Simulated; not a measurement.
Geometry relaxation of ZnSe

ZnSe (F-43m, 2 atoms in the cell), computed with DFT, PBE, plane-wave PAW, default files, scalar-relativistic, frozen cores, no spin polarisation.

Its volume is 1.06 times that of the source entry. It belongs to a series of runs on one base structure; here: volume scaled by 1.06, ions relaxed. Figures and captions count atoms from 1; the log counts them from 0 in places.

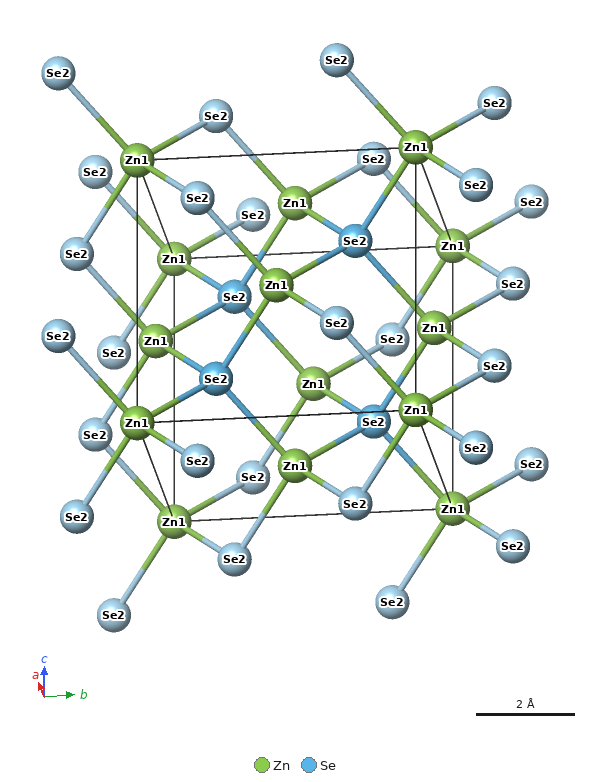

Fig. 1: The starting structure (ball-and-stick view of the cell 4 times as large as that of the calculation, set on its symmetry axes, seen at an oblique angle; neighbours outside the cell are drawn fainter; atoms are numbered from 1 in the order of the input). Near neighbours in the crystal (not all of them lie inside the picture): Zn has 4 Se at 2.50 Å; Se has 4 Zn at 2.50 Å.

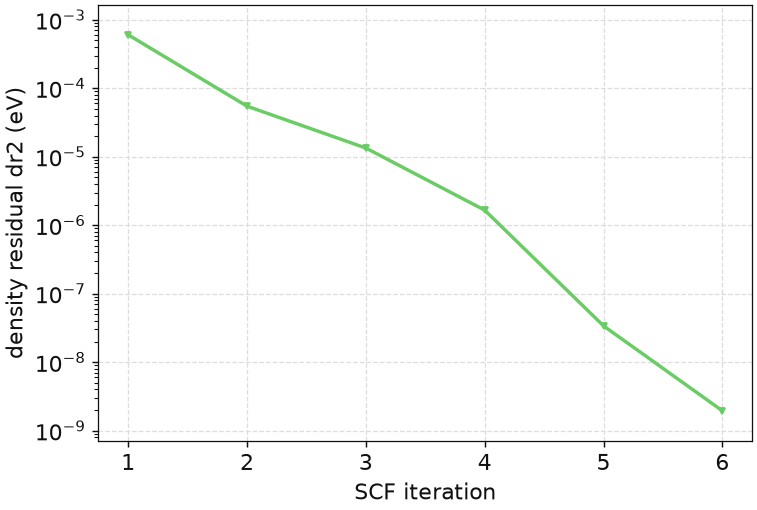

Fig. 2: Convergence of the self-consistent field: density residual dr2 against the SCF iteration. The residual falls at every step.

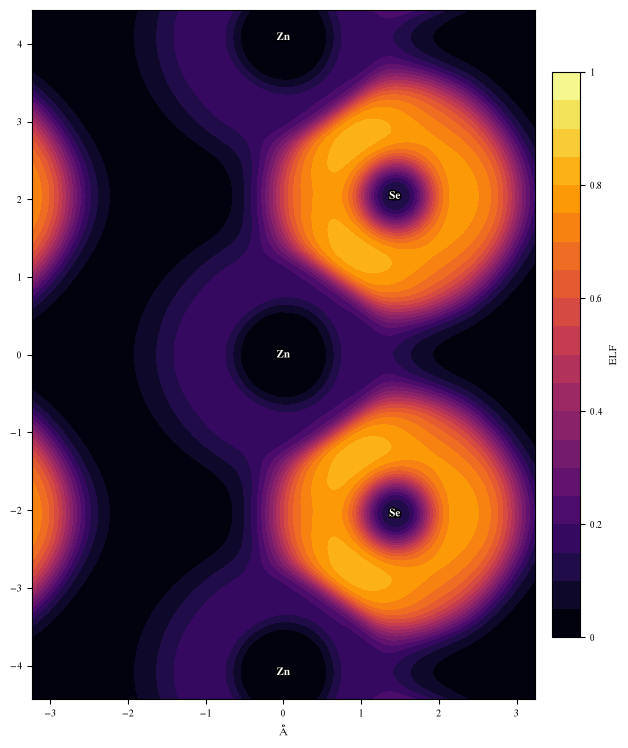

Fig. 3: ELF on the (110) plane of the conventional cell. The plane passes through Zn and Se nuclei. Zn–Se (2.50 Å): the ELF is about 0.60 at the midpoint. The plotted fields are those of the smooth pseudo-waves, so they aren't physical inside the PAW spheres.

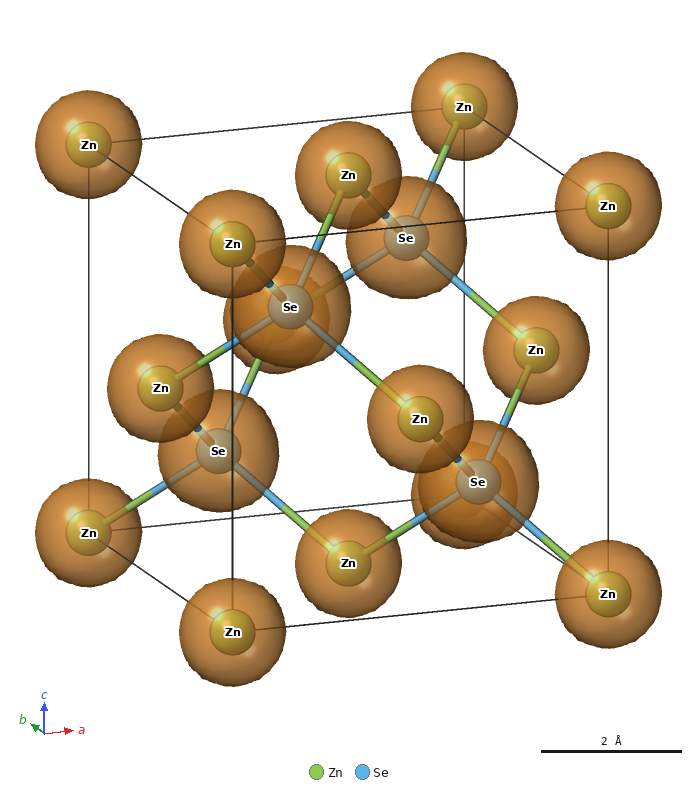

Fig. 4: Isosurface of the valence charge density (pseudo) at 0.8 e/Å³ (orange), seen slightly off an axis. Sticks mark near contacts. The outline is the cell set on symmetry axes. At this value the density breaks into separate islands; it holds about 75 % of the electrons treated as valence. It is pinched off along the Zn–Se (2.50 Å) contacts. On the grid the lowest density along these lines, outside the cores, is 0.39 e/Å³ (Zn–Se, 2.50 Å).

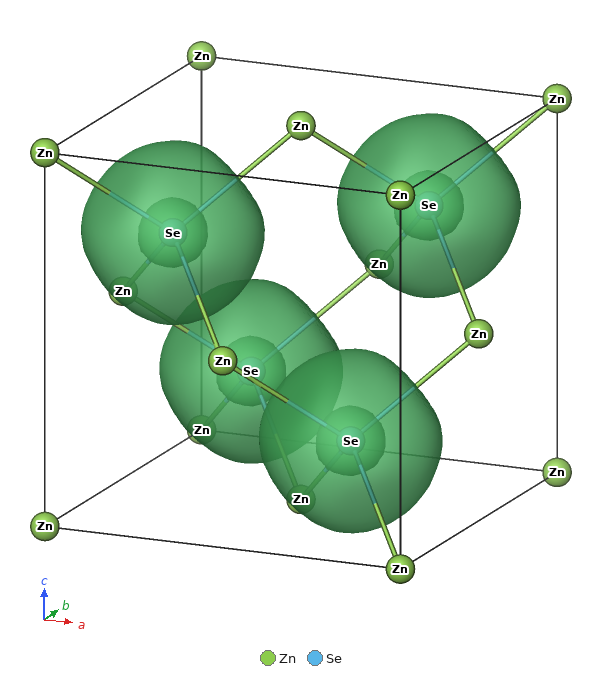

Fig. 5: Isosurface of the electron localisation function at 0.6 (green), seen slightly off an axis. Core shells and regions of very low density are left out. Sticks mark near contacts. The outline is the cell set on symmetry axes. Values along some short contacts: Zn–Se (2.50 Å): the ELF is about 0.60 at the midpoint.

The input and output of the run follow.

## The input
```yaml
crystal:
  lattice:
    - [0.0, 2.8893788162, 2.8893788162]
    - [2.8893788162, 0.0, 2.8893788162]
    - [2.8893788162, 2.8893788162, 0.0]
  atoms:
    - { symbol: Zn, position: [0.0, 0.0, 0.0] }
    - { symbol: Se, position: [0.25, 0.25, 0.25] }
kpoints:
  mp_grid: { grid: [13, 13, 13] }
scf:
  occupations: { method: fermi_dirac, width: 0.02 }
hamiltonian:
  xc: pbe
  pseudopotentials: { kind: paw, frozen_core: stored }
output:
  forces: true
  stress: true
  populations: true
  efg: { quadrupole_moments_barn: { Zn: 0.122 } }
  write_density: true
  write_potential: true
  elf: true
  volumetric_format: npy
relax:
  f_tol: 0.02
  max_steps: 60
```

Launched with:
```bash
dft run input.yaml --threads 1 --pin off --max-ram 3072MiB --backend cpu --events-out ev --progress --plain --runs-dir out
```

## Log
```
Warning: output.stress: scf.convergence.dr2_threshold = 1e-7 eV (the SCF's general default) is looser than the 2e-10 eV advised for a printed stress (1e-10 eV for each atom of the cell: 2). What an SCF threshold leaves in a stress goes as its square root, and in the free energy as the threshold itself, and one threshold admits the most on a small cell: of the crystals measured, under no hybrid functional and no lock of the moments, on runs that ended without the residual-converged pass, on stresses that held no estimate of that error, the worst erred by over 100 MPa in a component at 1e-7 eV an atom and by under 5 at 1e-10. Every solve of this run answers to scf.convergence.dr2_threshold, and the tensor of one is reported: a single SCF on the reported geometry and on this run's grids (its basis.xc_grid and basis.ecutrho_ratio typed), with scf.convergence.dr2_threshold at 2e-10 eV or tighter, prints it and tightens no other solve. Else set scf.convergence.dr2_threshold to 2e-10 eV or tighter. The threshold is an SCF's pass mark: one that does not reach it within its budget of iterations ends unconverged, or closes short of it on a stop that the run arms, and scf.convergence.dr2_threshold's page says what that costs each kind of run
Engine: dft, x86_64-unknown-linux-gnu
Pseudopotentials: kind: paw
Pseudopotential: Zn, paw, valence charge 12, recommended cutoff 420 eV (normal), Zn.paw
Pseudopotential: Se, paw, valence charge 16, recommended cutoff 420 eV (normal), Se.paw
Functional definition: PBE
  parameter kappa = 0.804
  parameter beta = 0.06672455060314922
  exchange = pbe_x(kappa = kappa, mu = beta*pi^2/3)
  correlation = pbe_c(beta = beta)
Crystal: 2 atoms, lattice volume = 48.244 Å³
Basis set: ecut = 420 eV, 941 PW (Γ), exchange–correlation on 60×60×60 points (8 copies of the dense FFT grid, shifted against one another)
Bands: 18, of which v1, the nominal top of the filled ones, is band 14 counted from 1 (13 counted from 0)
Symmetry: 24 space group operations
Space group: F-43m (ITA 216), of the structure as read, at distance tolerance 3.6e-5 Å
k-points: 84 of 2197 (time reversal used)
Non-local potential: Zn, projectors of the file, l = 0: 2, l = 1: 2, l = 2: 3, l = 3: 1
Non-local potential: Se, projectors of the file, l = 0: 2, l = 1: 2, l = 2: 3, l = 3: 1
PAW form: soft (Blöchl's): semilocal exchange-correlation on the pseudo side does not see the compensation charge
PAW one-centre angular grid: Zn, 590 points (default); XC on 64 Gauss nodes
PAW one-centre angular grid: Se, 590 points (default); XC on 64 Gauss nodes
Initial density: superposition of atomic densities (neutral atoms: chi_scale 0, normalization atom), corrected by the library's trained network
Initial wavefunctions: pseudopotential atomic-orbital guess
Functional: x = pbe(κ = 0.804, μ = 0.2195149727645171), c = pbe(β = 0.06672455060314922)
SCF iter   1: F=—  HF=-8789.532698 eV  |F-HF|=—  |Δ(HF+E_count)|=         —  Δρ=8.46e-4  dr2=6.04e-4  ethr=1.77e-3  ⟨swp⟩=6.0  Hψ=7656  notcnv=0
preconditioner: auto → none  [insulator: Δε(μ)=1.052 eV  Ē_g=11.638 eV  σ=0.020 eV  W_gap=1.00  n_scr=14 (ndim 8)  ℏωp=22.7 eV  f_vac=0.137  D(μ)=0.00/eV (n_scr^D=0)  ε∞_Penn≈4.8]
SCF iter   2: F=—  HF=-8789.532436 eV  |F-HF|=—  |Δ(HF+E_count)|=   2.63e-4  Δρ=4.62e-4  dr2=5.48e-5  ethr=2.16e-6  ⟨swp⟩=2.1  Hψ=3018  notcnv=0
SCF iter   3: F=—  HF=-8789.532456 eV  |F-HF|=—  |Δ(HF+E_count)|=   2.07e-5  Δρ=1.94e-4  dr2=1.34e-5  ethr=1.96e-7  ⟨swp⟩=2.0  Hψ=2184  notcnv=0
SCF iter   4: F=—  HF=-8789.532462 eV  |F-HF|=—  |Δ(HF+E_count)|=   5.23e-6  Δρ=8.30e-5  dr2=1.66e-6  ethr=4.77e-8  ⟨swp⟩=2.0  Hψ=2184  notcnv=0
iter 5 did not close the SCF: its close was put off for the readings that it lacked (scf_convergence_deferred on its scf_iter line)
SCF iter   5: F=-8789.532468 eV  HF=-8789.532468 eV  |F-HF|=1.48e-7  |Δ(HF+E_count)|=   6.24e-6  Δρ=1.03e-5  dr2=3.39e-8  ethr=5.92e-9  ⟨swp⟩=2.0  Hψ=2268  notcnv=0
SCF iter   6: F=-8789.532468 eV  HF=-8789.532468 eV  |F-HF|=5.75e-9  |Δ(HF+E_count)|=   1.68e-7  Δρ=2.58e-6  dr2=1.95e-9  ethr=1.21e-10  ⟨swp⟩=5.2  Hψ=8856  notcnv=0
SCF 1 converged in 6 iterations: F = -8789.532468 eV  dr2 = 1.95e-9
  greatest PAW one-centre occupation: 1.000 electrons in one spin orbital (limit 2), on the Se atom at site 1 (counted from 0), in its partial waves of l = 2
relax step   1: F+E_penalty+E_count = -8789.53246793 eV  Δ(F+E_penalty+E_count) = +0.000e0 eV  max|allowed force component| = 1.434e-16 eV/Å  Δτ_max = 0.0000 Å  (6 SCF iters, accepted)
NSCF: frozen V_eff on 84 k-points
the band table was solved once a step of the walk had ended and its energy, with any forces and stress, was formed, with the checks that follow a solve (7311 applications of the Hamiltonian). They found nothing against the state; the energy, forces and stress were not computed again (output.eigenvalues in the input reference)
SCF converged after 6 iterations
Free energy (F): -8789.532468 eV
Harris-Foulkes:  -8789.532468 eV  (|F-HF|=5.75e-9)
Internal energy: -8789.532468 eV  (E = F + TS)
E sigma→0 (E₀):  -8789.532468 eV
Fermi energy:    6.549676 eV
--- Per-component energies (eV) ---
  E_band       = -398.799811
  E_kinetic    = 248.792205
  E_local      = -4477.892809  (includes V_loc(G=0)·N_el)
  E_nonlocal   = 18.922194
  E_hartree    = 2070.011861
  E_xc         = -240.698533
  E_vxc        = -149.210158  (∫ρ·V_xc dr)
  E_paw        = -3740.062470  (= ΣΔE_a)
  E_vpaw       = -179.432818  (= ΣTr[D̂ρ^β])
  E_aug_tail   = -0.000927  (compensation charges beyond the density's cutoff)
  E_ewald      = -2668.603989
  E_smearing   = -0.000000  (= −TS)
  E_closure    = 0.000000  (closes the sum)
  Σ components = -8789.532468   (vs F -8789.532468, Δ=0.00e0)
--- Forces (eV/Å), atoms counted from 1 ---
  atom   1  Zn     0.00000000    -0.00000000     0.00000000
  atom   2  Se    -0.00000000    -0.00000000    -0.00000000
  max |Σ_I F_I| component: 1.94e-16 eV/Å
--- Stress (GPa, compression-positive) ---
       -1.283099      -0.000000      -0.000000
       -0.000000      -1.283099       0.000000
       -0.000000       0.000000      -1.283099
  P = ⅓ Tr σ = -1.2831 GPa (-12.831 kbar)
--- PAW observables at the nuclei: V_zz in 10²¹ V/m², potentials from the cell's mean, atoms counted from 1 ---
  atom   1  Zn V_zz =    +0.000000   η = 0.0000   by run symmetry: forbidden   C_q = +0.0000 MHz
            electrostatic potential = -3941.202090 V   contact ρ = none
  atom   2  Se V_zz =    -0.000000   η = 0.0000   by run symmetry: forbidden
            electrostatic potential = -4708.806158 V   contact ρ = none
--- Band table (eV; the first three rows and the last of 84) ---
  k-point 0: bands = ["-40.7335", "-40.7335", "-40.7335", "-40.7300", "-40.7300", "-6.9010", "-0.3420", "-0.3420", "-0.3420", "-0.0220", "-0.0220", "6.0044", "6.0044", "6.0044", "7.0648", "11.8275", "11.8275", "11.8275"]
  k-point 1: bands = ["-40.7335", "-40.7335", "-40.7335", "-40.7300", "-40.7300", "-6.8664", "-0.3388", "-0.3366", "-0.3366", "-0.0225", "-0.0225", "5.3474", "5.9499", "5.9499", "7.6247", "11.7522", "11.9241", "11.9241"]
  k-point 2: bands = ["-40.7335", "-40.7334", "-40.7334", "-40.7300", "-40.7300", "-6.7676", "-0.3249", "-0.3219", "-0.3219", "-0.0233", "-0.0233", "4.3393", "5.8070", "5.8070", "8.2774", "11.7753", "12.1580", "12.1580"]
  k-point 83: bands = ["-40.7334", "-40.7334", "-40.7332", "-40.7300", "-40.7299", "-5.9780", "-0.2304", "-0.1688", "-0.0568", "-0.0335", "0.2242", "1.6046", "3.3939", "3.7664", "11.1594", "11.4478", "12.7982", "14.0327"]
--- Relaxed structure (1 steps of the walk, 1 accepted, 0 SCFs on fresh bases) ---
  F+E_penalty+E_count = -8789.53246793 eV   max|allowed force component| = 1.434e-16 eV/Å
  atoms:
    - { symbol: Zn, position: [0.0, 0.0, 0.0] }
    - { symbol: Se, position: [0.25, 0.25, 0.25] }
--- Löwdin populations: 2 sites ---
  site symbol       q [e]
     0     Zn     10.7834
     1     Se     17.0247
  spilling = 0.006853 (of n_electrons = 28.000000)
```

## File populations.tsv
```
# site	symbol	l	j	q
# orbitals = lowdin
# n_electrons = 28.000000
# spilling = 0.006853
0	Zn	0_4S	-	0.799844
0	Zn	2_3D	-	9.983582
1	Se	0_4S	-	1.898330
1	Se	1_4P	-	5.126453
1	Se	2_3D	-	9.999907
```

## File rho_z.tsv
```
# z_ang	rho[e/angstrom^3]
# format = dft-planar-average/11
# lattice	0.000000000	2.889378816	2.889378816
# lattice	2.889378816	0.000000000	2.889378816
# lattice	2.889378816	2.889378816	0.000000000
# sites	2
# site	30	0.000000000	0.000000000	0.000000000
# site	34	1.444689408	1.444689408	1.444689408
0.000000	1.240587e0
0.136207	1.168620e0
0.272413	9.705990e-1
0.408620	8.192891e-1
0.544826	8.248264e-1
0.681033	9.932318e-1
0.817240	1.239523e0
0.953446	1.413798e0
1.089653	1.386862e0
1.225860	1.155693e0
1.362066	8.382888e-1
1.498273	5.595511e-1
1.634479	3.698679e-1
1.770686	2.571846e-1
1.906893	1.923836e-1
2.043099	1.531034e-1
2.179306	1.257966e-1
2.315513	1.048081e-1
2.451719	8.981175e-2
2.587926	8.051682e-2
2.724132	7.661158e-2
2.860339	7.889999e-2
2.996546	8.881192e-2
3.132752	1.092862e-1
3.268959	1.447704e-1
3.405166	2.059536e-1
3.541372	3.177083e-1
3.677579	5.137543e-1
3.813785	7.992949e-1
3.949992	1.092052e0
```

## File v_z.tsv
```
# z_ang	v_es[eV]	v_tot[eV]
# format = dft-planar-average/11
# xc	pbe
# density_cutoff_ev	1680
# datasets	Zn=:simpson_from_first_knot:soft	Se=:simpson_from_first_knot:soft
# lattice	0.000000000	2.889378816	2.889378816
# lattice	2.889378816	0.000000000	2.889378816
# lattice	2.889378816	2.889378816	0.000000000
# sites	2
# site	30	0.000000000	0.000000000	0.000000000
# site	34	1.444689408	1.444689408	1.444689408
0.000000	3.656351e-1	-1.090106e1
0.136207	-3.850180e-1	-1.196173e1
0.272413	-6.983376e-1	-1.243830e1
0.408620	-5.296109e-1	-1.230926e1
0.544826	1.224488e-2	-1.170391e1
0.681033	7.883586e-1	-1.076951e1
0.817240	1.697972e0	-9.643429e0
0.953446	2.643072e0	-8.456198e0
1.089653	3.480671e0	-7.327038e0
1.225860	4.092750e0	-6.335273e0
1.362066	4.534142e0	-5.428523e0
1.498273	4.974703e0	-4.472701e0
1.634479	5.497615e0	-3.416067e0
1.770686	6.169064e0	-2.216824e0
1.906893	7.042243e0	-8.374810e-1
2.043099	8.031988e0	6.379893e-1
2.179306	8.909553e0	1.960654e0
2.315513	9.470725e0	2.899049e0
2.451719	9.723446e0	3.448957e0
2.587926	9.760022e0	3.651121e0
2.724132	9.632507e0	3.543614e0
2.860339	9.332545e0	3.191952e0
2.996546	8.737299e0	2.451328e0
3.132752	7.823693e0	1.183332e0
3.268959	6.723936e0	-4.955387e-1
3.405166	5.574529e0	-2.378493e0
3.541372	4.443329e0	-4.310913e0
3.677579	3.361837e0	-6.167479e0
3.813785	2.345074e0	-7.877728e0
3.949992	1.342094e0	-9.467985e0
```

## Key numbers

```csv
quantity,value
outcome,converged
space group (tolerance 0.01 Å),F-43m (216)
electrons treated,28
free energy,−8789.5325 eV
Fermi energy,6.550 eV
gap on the k-point mesh,1.06 eV
pressure,−1.28 GPa
final volume,48.24 Å³
field gradient V_zz (10²¹ V/m²),zero at all sites
"largest force (length of the vector), held atoms and coordinates included",under 0.001 eV/Å
hardware,"1 thread of Intel Xeon @ 2.50GHz (Skylake/Cascade Lake), 189 GiB of memory available, shared host"
wall time,26 s
peak memory,0.43 GiB
```

## Notes

The input already met the tolerances, so nothing moved. Warnings of the run: the SCF threshold is looser than advised for the printed stress.

## Remarks

Warnings of the run: the SCF threshold is looser than advised for the printed stress.
